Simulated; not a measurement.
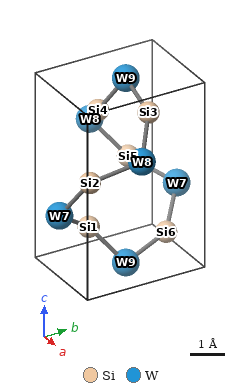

This is the input geometry for a relaxation of a crystal of Si$_{2}$W (built on the quartz_152 type) (coarse preliminary run). Style: ball-and-stick. Shown: the cell of the calculation, slightly off an axis.

Case: quartz type (P3_121, No. 152).

The calculation used DFT PBE, scalar-relativistic, plane waves, PAW.

Input file:
```yaml
crystal:
  lattice:
    - [5.2422917671, 0.0, 0.0]
    - [-2.6211458836, 4.5399578443, 0.0]
    - [0.0, 0.0, 5.7672692887]
  atoms:
    - { symbol: Si, position: [0.415, 0.272, 0.213] }
    - { symbol: Si, position: [0.728, 0.143, 0.5463333333] }
    - { symbol: Si, position: [0.857, 0.585, 0.8796666667] }
    - { symbol: Si, position: [0.272, 0.415, 0.787] }
    - { symbol: Si, position: [0.143, 0.728, 0.4536666667] }
    - { symbol: Si, position: [0.585, 0.857, 0.1203333333] }
    - { symbol: W, position: [0.465, 0.0, 0.3333333333] }
    - { symbol: W, position: [0.0, 0.465, 0.6666666667] }
    - { symbol: W, position: [0.535, 0.535, 0.0] }
basis:
  ecutwfc: 420
kpoints:
  mp_grid: { grid: [6, 6, 4] }
hamiltonian:
  xc: pbe
scf:
  occupations: { method: gaussian, width: 0.1 }
  lower_state_search: "off"
output:
  forces: true
  stress: true
  eigenvalues: true
relax:
  adjacent_minimum: "off"
  f_tol: 0.04
  max_steps: 70
  cell: { stress_tol: 0.4 }
```

Command:
```bash
dft run input.yaml --threads 1 --pin off --max-ram 2560MiB --backend cpu --events-out ev --progress --plain --runs-dir out
```

Where does the relaxation end?

The energy falls by 9885 meV per atom in 12 accepted moves (13 points after the start). The largest force component goes from 13 to 0.011 eV/Å. Pressure: 208.64 GPa at the start and 0.00 GPa at the end. The SCF was repeated once at an unchanged geometry on a basis and grid sized afresh for the cell, which shifted the energy by 0.9 meV per atom at most. The largest moves relative to the cell, 1.53 Å, are those of Si1, Si2, Si3, Si4, Si5 and Si6. Si6 goes roughly along [2 3 −1]. By element the largest moves are Si 1.53 Å, W 0.16 Å. Cell: a = b 5.242 → 4.616 Å (−11.9 %), c 5.767 → 6.641 Å (+15.2 %). Volume −10.7 %. Some distances before and after: Si1–W7 4.496 → 2.653 Å, Si1–Si4 2.779 → 4.617 Å, Si1–Si2 2.820 → 4.569 Å, Si1–Si6 2.784 → 4.178 Å. New near contacts form: Si1–W7 (3.76 → 2.69 Å), Si1–W7 (4.50 → 2.65 Å), Si1–W8 (3.85 → 2.59 Å), Si2–W8 (3.76 → 2.69 Å). Bond angles that change, for instance: W7–Si2–W8 144.0° → 75.2°, Si2–W8–Si4 110.9° → 59.1°, Si3–W8–Si5 108.3° → 126.1°. The space group (tolerance 0.01 Å) goes from P3_121 (No. 152) to P6_422 (No. 181).

History of the run:

```csv
step,"E − E(0), meV/atom","largest force component, eV/Å","pressure, GPa","volume, Å³/atom",note
0,0.00,13.4514,208.64,15.251,
1,-3269.15,10.8931,127.61,17.539,
2,-6153.41,7.7321,64.49,19.934,
3,-7651.41,4.1500,24.75,21.650,
4,-8283.58,1.9115,1.74,22.405,
5,-8555.43,0.6467,-8.24,21.830,
6,-8790.90,1.0226,-11.58,20.046,
7,-9120.53,1.2273,-13.94,18.330,
8,-9417.24,0.9304,-12.23,16.589,
9,-9624.97,1.6246,-6.25,15.071,
10,-9808.75,1.8529,1.93,13.763,
11,-9882.46,0.2054,-0.12,13.622,
12,-9884.38,0.0109,-0.06,13.616,
13,-9885.24,0.0109,0.00,13.616,"same geometry, new basis"
```

Final geometry:

```xyz
9
Lattice="4.6159 0.0000 0.0000 -2.3080 3.9975 0.0000 0.0000 0.0000 6.6415" Properties=species:S:1:pos:R:3 pbc="T T T"
Si    0.0002    1.3089    2.2139
Si    1.1743    3.3432    4.4277
Si   -1.1745    3.3428    0.0001
Si    1.1334    0.6547    4.4276
Si    2.3082    2.6886    2.2138
Si    3.4822    0.6543    6.6414
W     0.0002    3.9975    2.2138
W     3.4618    1.9989    4.4276
W     1.1539    1.9986    0.0000
```

After the run, drawn alike:

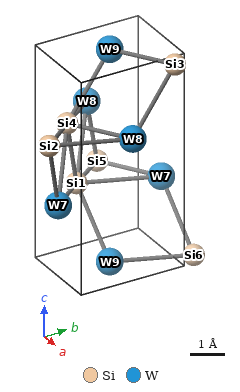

Timing: the PBE cell relaxation behind this (9 atoms in its input) took 3.8 min (wall time) on one thread of Arm Neoverse V2, with a peak memory of 0.41 GiB. The host was shared, so the time is rough. The program was a development build.
